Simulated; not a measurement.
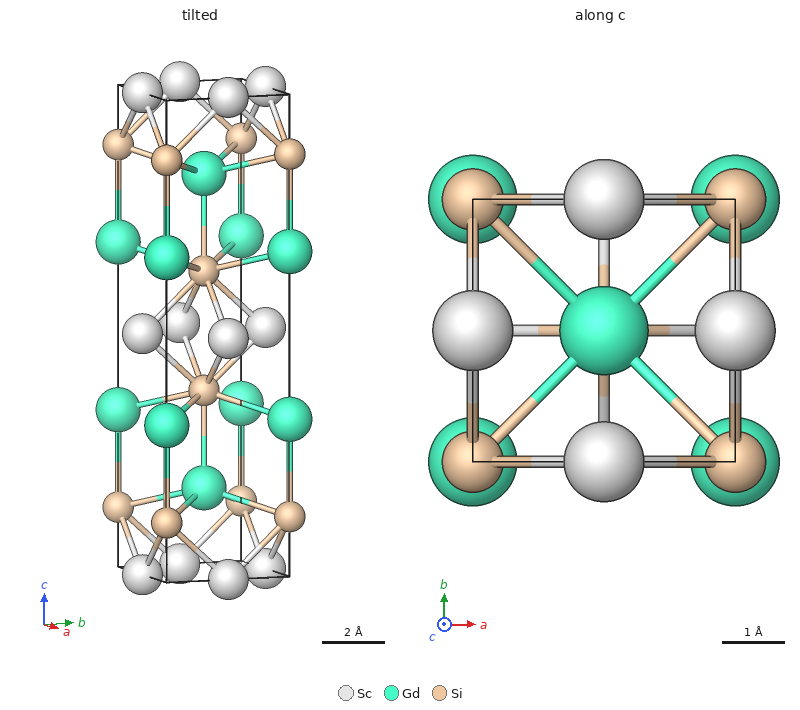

The crystal in a ball-and-stick representation, seen slightly off an axis and along the c axis. The conventional unit cell is drawn as a box. Cell: a = 4.27 Å, b = 4.27 Å, c = 15.70 Å, α = 90.00°, β = 90.00°, γ = 90.00°.

About the cell: it is a generated cell, made by putting these elements into a known structure type (the compound may or may not exist in this form), and it is unrelaxed. A calculation with the program used it as input.

Q: Describe the arrangement of the atoms.

A: The stoichiometry is GdScSi. It belongs to space group I4/mmm (No. 139) and has a body-centred tetragonal lattice. It has 12 atoms to the cell (4 Gd, 4 Sc, 4 Si). Sc is linked to four Si in a distorted square planar arrangement at about 2.9 Å. Gd is coordinated by five Si at about 3.1 Å. About every Si there are five Gd and four Sc (about 3.1 Å to Gd, 2.9 Å to Sc). The bonds build a three-dimensional framework.

Theory: DFT, PAW plane waves, PBE+U. Numerical settings: wavefunction cutoff 420 eV, k-points about 0.25 Å⁻¹ apart, Gaussian smearing of 0.2 eV, U_eff = 5.48 eV on Gd f, collinear spins.

Q: Which atoms carry magnetic moments in this run, and how do they order?

A: The state reached is ferromagnetic. Sizes: Gd 7.3 μB; net moment 15.8 μB in the run's cell of 6 atoms.

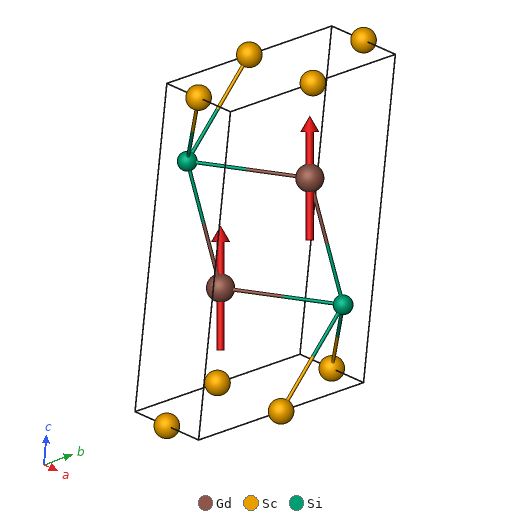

Site moments above 0.25 μB as arrows, small induced ones on non-metal atoms left out (red along the largest or up, blue against, purple across). The run's cell of 6 atoms is drawn, so axes and origin can differ from the first picture.

Q: Predict the gap.

A: No gap: in this calculation bands cross the Fermi level.

Q: Is the structure relaxed at this level of theory?

A: No. The largest force is 0.33 eV/Å, on Gd. The pressure is -1.5 GPa, so the cell would contract.

The run behind this (6 atoms in its input) needed 3 min of wall time on one thread (processor not recorded). The program was a development build.
